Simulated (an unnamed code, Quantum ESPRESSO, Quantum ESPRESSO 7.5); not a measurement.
# Ballistic transmission: Zn chain with a O atom on top of one atom

Wanted: the transmission near the Fermi level and the conductance of this junction: Zn chain with a O atom on top of one atom.

Method: plane-wave DFT, PBE, GBRV ultrasoft pseudopotentials (cross-check by the unnamed code with PAW datasets), in Quantum ESPRESSO 7.5.

## (1) The structure

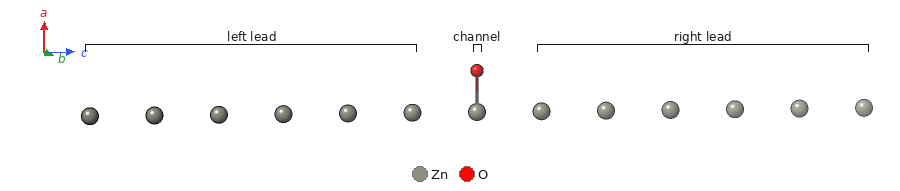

Start, viewed from the side, with the c axis across the page; zinc grey, oxygen red.

The cell holds 14 atoms: 13 Zn and 1 O. Cell: a = 7.500 Å, b = 7.500 Å, c = 33.800 Å, α = 90.0°, β = 90.0°, γ = 90.0°. Regions: left lead, 6 atoms (6 Zn); channel, 2 atoms (1 Zn and 1 O); right lead, 6 atoms (6 Zn). Vacuum lies along a and b. The structure is stacked along c, and the current runs across the ab planes.

## (2) Self-consistent run

One periodic cell holds a stretch of lead, the junction and more lead; the atoms stay as built.

The input, scf.in:

```
&control
  prefix = 'scf'
  outdir = './out'
  pseudo_dir = './pseudo'
  calculation = 'scf'
  tprnfor = .true.
/
&system
  ibrav = 0
  nat = 14
  ntyp = 2
  ecutwfc = 34
  ecutrho = 170
  occupations = 'smearing'
  smearing = 'mv'
  degauss = 0.01
/
&electrons
  conv_thr = 1e-07
  mixing_beta = 0.25
  electron_maxstep = 120
  mixing_mode = 'local-TF'
/
ATOMIC_SPECIES
  Zn  65.3800  zn_pbe_v1.uspp.F.UPF
  O   15.9990  o_pbe_v1.2.uspp.F.UPF
CELL_PARAMETERS angstrom
  7.50000000000000 0.00000000000000 0.00000000000000
  0.00000000000000 7.50000000000000 0.00000000000000
  0.00000000000000 0.00000000000000 33.80000000000000
ATOMIC_POSITIONS crystal
  Zn  0.500000000000 0.500000000000 0.000000000000
  Zn  0.500000000000 0.500000000000 0.076923076923
  Zn  0.500000000000 0.500000000000 0.153846153846
  Zn  0.500000000000 0.500000000000 0.230769230769
  Zn  0.500000000000 0.500000000000 0.307692307692
  Zn  0.500000000000 0.500000000000 0.384615384615
  Zn  0.500000000000 0.500000000000 0.461538461538
  O   0.719853333000 0.500000000000 0.461538461538
  Zn  0.500000000000 0.500000000000 0.538461538462
  Zn  0.500000000000 0.500000000000 0.615384615385
  Zn  0.500000000000 0.500000000000 0.692307692308
  Zn  0.500000000000 0.500000000000 0.769230769231
  Zn  0.500000000000 0.500000000000 0.846153846154
  Zn  0.500000000000 0.500000000000 0.923076923077
K_POINTS automatic
  1 1 3 0 0 0
```

Run with:

```sh
OMP_NUM_THREADS=1 mpirun -n 4 pw.x -nk 1 -in scf.in > scf.out
```

Output:

```text
Program PWSCF v.7.5 starts
[citation notice left out]

     Parallel version (MPI & OpenMP), running on       4 processor cores
     Number of MPI processes:                 4
     Threads/MPI process:                     1

     MPI processes distributed on     1 nodes
[...]
Current dimensions of program PWSCF are:
     Max number of different atomic species (ntypx) = 10
     Max number of k-points (npk) =  40000
     Max angular momentum in pseudopotentials (lmaxx) =  4
     Message from routine setup:
     using ibrav=0 with symmetry is DISCOURAGED, use correct ibrav instead

     R & G space division:  proc/nbgrp/npool/nimage =       4
     Subspace diagonalization in iterative solution of the eigenvalue problem:
     one sub-group per band group will be used
     scalapack distributed-memory algorithm (size of sub-group:  2*  2 procs)

     Parallelization info
     --------------------
     sticks:   dense  smooth     PW     G-vecs:    dense   smooth      PW
     Min         677     544    138               120077    85894   10930
     Max         678     545    139               120102    85909   10941
     Sum        2709    2177    553               480341   343605   43743

     Using Slab Decomposition

     bravais-lattice index     =            0
     lattice parameter (alat)  =      14.1729  a.u.
     unit-cell volume          =   12830.2710 (a.u.)^3
     number of atoms/cell      =           14
     number of atomic types    =            2
     number of electrons       =       266.00
     number of Kohn-Sham states=          160
     kinetic-energy cutoff     =      34.0000  Ry
     charge density cutoff     =     170.0000  Ry
     scf convergence threshold =      1.0E-07
     mixing beta               =       0.2500
     number of iterations used =            8  local-TF  mixing
     Exchange-correlation= SLA  PW   PBE  PBE
                           (   1   4   3   4   0   0   0)

     celldm(1)=  14.172946  celldm(2)=   0.000000  celldm(3)=   0.000000
     celldm(4)=   0.000000  celldm(5)=   0.000000  celldm(6)=   0.000000

     crystal axes: (cart. coord. in units of alat)
               a(1) = (   1.000000   0.000000   0.000000 )
               a(2) = (   0.000000   1.000000   0.000000 )
               a(3) = (   0.000000   0.000000   4.506667 )

     reciprocal axes: (cart. coord. in units 2 pi/alat)
               b(1) = (  1.000000  0.000000  0.000000 )
               b(2) = (  0.000000  1.000000  0.000000 )
               b(3) = (  0.000000  0.000000  0.221893 )

     PseudoPot. # 1 for Zn read from file:
     ./pseudo/zn_pbe_v1.uspp.F.UPF
     Pseudo is Ultrasoft, Zval = 20.0
     Generated by new atomic code, or converted to UPF format
     Using radial grid of  943 points,  6 beta functions with:
                l(1) =   0
                l(2) =   0
                l(3) =   1
                l(4) =   1
                l(5) =   2
                l(6) =   2
     Q(r) pseudized with  8 coefficients,  rinner =    1.100   1.100   1.100
                                                       1.100   1.100

     PseudoPot. # 2 for O  read from file:
     ./pseudo/o_pbe_v1.2.uspp.F.UPF
     Pseudo is Ultrasoft + core correction, Zval =  6.0
     Generated by new atomic code, or converted to UPF format
     Using radial grid of  737 points,  5 beta functions with:
                l(1) =   0
                l(2) =   0
                l(3) =   1
                l(4) =   1
                l(5) =   2
     Q(r) pseudized with  8 coefficients,  rinner =    0.900   0.900   0.900
                                                       0.900   0.900

     atomic species   valence    mass     pseudopotential
     Zn               20.00    65.38000     Zn( 1.00)
     O                 6.00    15.99900     O ( 1.00)

      2 Sym. Ops. (no inversion) found

   Cartesian axes

     site n.     atom                  positions (alat units)
         1        Zn     tau(   1) = (   0.5000000   0.5000000   0.0000000  )
         2        Zn     tau(   2) = (   0.5000000   0.5000000   0.3466667  )
         3        Zn     tau(   3) = (   0.5000000   0.5000000   0.6933333  )
         4        Zn     tau(   4) = (   0.5000000   0.5000000   1.0400000  )
         5        Zn     tau(   5) = (   0.5000000   0.5000000   1.3866667  )
         6        Zn     tau(   6) = (   0.5000000   0.5000000   1.7333333  )
         7        Zn     tau(   7) = (   0.5000000   0.5000000   2.0800000  )
         8        O      tau(   8) = (   0.7198533   0.5000000   2.0800000  )
         9        Zn     tau(   9) = (   0.5000000   0.5000000   2.4266667  )
        10        Zn     tau(  10) = (   0.5000000   0.5000000   2.7733333  )
        11        Zn     tau(  11) = (   0.5000000   0.5000000   3.1200000  )
        12        Zn     tau(  12) = (   0.5000000   0.5000000   3.4666667  )
        13        Zn     tau(  13) = (   0.5000000   0.5000000   3.8133333  )
        14        Zn     tau(  14) = (   0.5000000   0.5000000   4.1600000  )

     number of k points=     2  Marzari-Vanderbilt smearing, width (Ry)=  0.0100
                       cart. coord. in units 2pi/alat
        k(    1) = (   0.0000000   0.0000000   0.0000000), wk =   0.6666667
        k(    2) = (   0.0000000   0.0000000   0.0739645), wk =   1.3333333

     Dense  grid:   480341 G-vectors     FFT dimensions: (  60,  60, 270)

     Smooth grid:   343605 G-vectors     FFT dimensions: (  54,  54, 240)

     Estimated max dynamical RAM per process >     600.93 MB

     Estimated total dynamical RAM >       2.35 GB

     Initial potential from superposition of free atoms

     starting charge     265.9982, renormalised to     266.0000

     negative rho (up, down):  4.606E-04 0.000E+00
     Starting wfcs are  173 randomized atomic wfcs

     total cpu time spent up to now is        3.9 secs

     per-process dynamical memory:   175.9 Mb

     Self-consistent Calculation

     iteration #  1     ecut=    34.00 Ry     beta= 0.25
     Davidson diagonalization with overlap
     ethr =  1.00E-02,  avg # of iterations =  3.5

     Threshold (ethr) on eigenvalues was too large:
     Diagonalizing with lowered threshold

     Davidson diagonalization with overlap
     ethr =  9.23E-04,  avg # of iterations =  1.0

     negative rho (up, down):  1.938E-04 0.000E+00

     total cpu time spent up to now is       22.0 secs

     total energy              =   -6031.62035872 Ry
     estimated scf accuracy    <       2.45583539 Ry

     iteration #  2     ecut=    34.00 Ry     beta= 0.25
[...]
estimated scf accuracy    <       0.04570262 Ry

     iteration # 12     ecut=    34.00 Ry     beta= 0.25
[...]
negative rho (up, down):  2.101E-04 0.000E+00

[...]
total energy              =   -6031.34281182 Ry
     estimated scf accuracy    <       0.00423472 Ry

     iteration # 13     ecut=    34.00 Ry     beta= 0.25
[...]
negative rho (up, down):  1.193E-04 0.000E+00

[...]
total energy              =   -6031.34290743 Ry
     estimated scf accuracy    <       0.00040220 Ry

     iteration # 14     ecut=    34.00 Ry     beta= 0.25
[...]
negative rho (up, down):  7.940E-05 0.000E+00

[...]
total energy              =   -6031.34292193 Ry
     estimated scf accuracy    <       0.00003571 Ry

     iteration # 15     ecut=    34.00 Ry     beta= 0.25
[...]
negative rho (up, down):  9.649E-05 0.000E+00

[...]
total energy              =   -6031.34292106 Ry
     estimated scf accuracy    <       0.00005326 Ry

     iteration # 16     ecut=    34.00 Ry     beta= 0.25
[...]
negative rho (up, down):  7.644E-05 0.000E+00

[...]
total energy              =   -6031.34292394 Ry
     estimated scf accuracy    <       0.00002042 Ry

     iteration # 17     ecut=    34.00 Ry     beta= 0.25
[...]
negative rho (up, down):  7.491E-05 0.000E+00

[...]
total energy              =   -6031.34292632 Ry
     estimated scf accuracy    <       0.00002599 Ry

     iteration # 18     ecut=    34.00 Ry     beta= 0.25
[...]
negative rho (up, down):  7.114E-05 0.000E+00

[...]
total energy              =   -6031.34292627 Ry
     estimated scf accuracy    <       0.00000905 Ry

     iteration # 19     ecut=    34.00 Ry     beta= 0.25
[...]
negative rho (up, down):  7.036E-05 0.000E+00

[...]
total energy              =   -6031.34292650 Ry
     estimated scf accuracy    <       0.00000193 Ry

     iteration # 20     ecut=    34.00 Ry     beta= 0.25
[...]
negative rho (up, down):  7.059E-05 0.000E+00

[...]
total energy              =   -6031.34292661 Ry
     estimated scf accuracy    <       0.00000028 Ry

     iteration # 21     ecut=    34.00 Ry     beta= 0.25
[...]
negative rho (up, down):  6.903E-05 0.000E+00

[...]
End of self-consistent calculation

          k = 0.0000 0.0000 0.0000 ( 42999 PWs)   bands (ev):

  -128.0140-128.0140-128.0115-128.0114-128.0035-128.0026-127.9749-127.9749
  -127.8140-127.8140-127.3086-127.3086-126.5181 -82.1942 -82.1941 -82.1941
   -82.1941 -82.1917 -82.1917 -82.1917 -82.1917 -82.1835 -82.1834 -82.1831
   -82.1830 -82.1548 -82.1546 -82.1545 -82.1543 -82.1011 -82.1007 -82.0927
   -82.0896 -82.0832 -82.0744 -82.0569 -82.0566 -81.9923 -81.9920 -81.9913
   -81.9910 -81.9030 -81.9030 -81.4852 -81.4850 -81.4702 -81.4700 -81.4246
   -81.4240 -80.6869 -80.6623 -80.6363 -17.7299  -9.4444  -9.3651  -9.2428
    -9.1031  -9.0960  -9.0960  -9.0590  -9.0589  -8.9949  -8.9947  -8.9667
    -8.9505  -8.9502  -8.9435  -8.9433  -8.9254  -8.9250  -8.9228  -8.9226
    -8.9086  -8.9081  -8.8906  -8.8901  -8.8721  -8.8717  -8.8650  -8.8645
    -8.8629  -8.8624  -8.8462  -8.8458  -8.8206  -8.7696  -8.7691  -8.7092
    -8.7075  -8.7072  -8.7069  -8.7066  -8.6958  -8.6951  -8.6282  -8.6277
    -8.5862  -8.5846  -8.5831  -8.5742  -8.5737  -8.5277  -8.4646  -8.2787
    -8.1916  -8.1854  -8.1853  -8.1851  -8.1840  -8.1769  -8.1464  -8.1385
    -8.1272  -7.5874  -7.5563  -7.5367  -7.3661  -7.3469  -6.4940  -6.3644
    -6.1579  -5.8985  -5.6059  -5.2278  -4.9871  -4.3482  -4.2943  -3.2865
    -3.2390  -2.2703  -2.1277  -1.9832  -1.0796  -1.0084  -0.9157  -0.9145
    -0.7321  -0.7276  -0.4616  -0.4527  -0.1341  -0.1160   0.2264   0.2418
     0.4144   0.5458   0.6680   0.7257   0.7508   0.9225   1.0466   1.1943
     1.2166   1.5193   1.6613   1.7607   1.8635   1.9598   2.1572   2.2901

          k = 0.0000 0.0000 0.0740 ( 42938 PWs)   bands (ev):

  -128.0140-128.0140-128.0114-128.0114-128.0035-128.0026-127.9749-127.9748
  -127.8140-127.8140-127.3086-127.3085-126.5180 -82.1941 -82.1941 -82.1938
   -82.1938 -82.1916 -82.1916 -82.1915 -82.1915 -82.1833 -82.1833 -82.1829
   -82.1828 -82.1545 -82.1544 -82.1543 -82.1542 -82.1010 -82.1006 -82.0925
   -82.0896 -82.0832 -82.0745 -82.0568 -82.0566 -81.9921 -81.9919 -81.9911
   -81.9909 -81.9030 -81.9029 -81.4851 -81.4848 -81.4701 -81.4698 -81.4245
   -81.4240 -80.6868 -80.6621 -80.6362 -17.7299  -9.4448  -9.3655  -9.2416
    -9.1060  -9.0956  -9.0956  -9.0590  -9.0589  -8.9948  -8.9946  -8.9618
    -8.9504  -8.9500  -8.9434  -8.9434  -8.9254  -8.9251  -8.9227  -8.9224
    -8.9083  -8.9079  -8.8903  -8.8899  -8.8720  -8.8717  -8.8648  -8.8645
    -8.8626  -8.8623  -8.8460  -8.8455  -8.8293  -8.7693  -8.7687  -8.7073
    -8.7071  -8.7068  -8.7067  -8.6972  -8.6962  -8.6956  -8.6277  -8.6269
    -8.5999  -8.5850  -8.5840  -8.5737  -8.5729  -8.5165  -8.4685  -8.2788
    -8.1915  -8.1854  -8.1851  -8.1850  -8.1839  -8.1767  -8.1463  -8.1384
    -8.1271  -7.5873  -7.5562  -7.5366  -7.3661  -7.3467  -6.4940  -6.3644
    -6.1576  -5.9011  -5.5932  -5.2782  -4.8748  -4.5993  -3.9962  -3.6405
    -2.8834  -2.4926  -2.1276  -1.8318  -1.3336  -0.9157  -0.9155  -0.7321
    -0.7295  -0.6638  -0.4610  -0.4448  -0.1573  -0.1376  -0.0238   0.2386
     0.2776   0.6346   0.7150   0.7257   0.9222   1.0355   1.1147   1.1956
     1.2862   1.5152   1.5292   1.6109   1.8698   1.9017   2.1447   2.2388

     the Fermi energy is    -1.0524 ev

!    total energy              =   -6031.34292687 Ry
     estimated scf accuracy    <       0.00000006 Ry
     smearing contrib. (-TS)   =      -0.00230702 Ry
     internal energy E=F+TS    =   -6031.34061985 Ry

     The total energy is F=E-TS. E is the sum of the following terms:
     one-electron contribution =   -9380.14626841 Ry
     hartree contribution      =    4647.56925711 Ry
     xc contribution           =    -553.65867650 Ry
     ewald contribution        =    -745.10493205 Ry

     convergence has been achieved in  21 iterations

     negative rho (up, down):  6.903E-05 0.000E+00

     Forces acting on atoms (cartesian axes, Ry/au):

     atom    1 type  1   force =     0.00011725    0.00000000   -0.00022954
     atom    2 type  1   force =    -0.00024139    0.00000000   -0.00063163
     atom    3 type  1   force =     0.00062034    0.00000000   -0.00046854
     atom    4 type  1   force =    -0.00116927    0.00000000    0.00114690
     atom    5 type  1   force =     0.00277712    0.00000000    0.00514727
     atom    6 type  1   force =    -0.00464755    0.00000000    0.01455941
     atom    7 type  1   force =    -0.13058507    0.00000000   -0.00000377
     atom    8 type  2   force =     0.13566931    0.00000000   -0.00000072
     atom    9 type  1   force =    -0.00464471    0.00000000   -0.01456242
     atom   10 type  1   force =     0.00277786    0.00000000   -0.00514444
     atom   11 type  1   force =    -0.00116977    0.00000000   -0.00114323
     atom   12 type  1   force =     0.00062071    0.00000000    0.00046375
     atom   13 type  1   force =    -0.00024206    0.00000000    0.00063255
     atom   14 type  1   force =     0.00011723    0.00000000    0.00023440

     Total force =     0.189741     Total SCF correction =     0.001742

[...]
=------------------------------------------------------------------------------=
   JOB DONE.
=------------------------------------------------------------------------------=
```

It took 3.8 min on 4 MPI ranks of Arm Neoverse V2, shared host; peak memory 2.4 GiB; 15 min of CPU time.

Read from the output:

* free energy: -82060.6010 eV
* Fermi energy: -1.052 eV

The program's own clock; routines nest. Time by routine:

```csv
routine,wall time (s),calls
PWSCF,224.9,1
electrons,218.6,1
c_bands,161,22
cegterg,158.9,44
h_psi,85.09,198
fftw,67.36,37198
vloc_psi,58.55,198
sum_band,33.37,22
calbec,20.05,250
h_psi:calbec,12.91,198
add_vuspsi,12.77,198
s_psi,12.75,198
newd,11.94,22
mix_rho,11.1,22
```

The run needed 21 iterations to bring the estimated error under 1e-07 Ry; the largest force on any atom, held or free, is 3.49 eV/Å.

(Part 1 of 4 ends here.)

[Logs are printed without paths, hosts, clocks, repeated set-up lines and the standing remarks that a program may print on its own settings, such as how far it seeks lower states.]

[Hosts, paths, dates, database ids (printed as entryN), source tags and the programs' standing remarks are cut or masked in the printed files.]

[Maps of the electrostatic potential energy from the unnamed code leave out the sawtooth potential of an applied field or a dipole correction, so their vacuum need not be flat; planar profiles and work functions include it.]
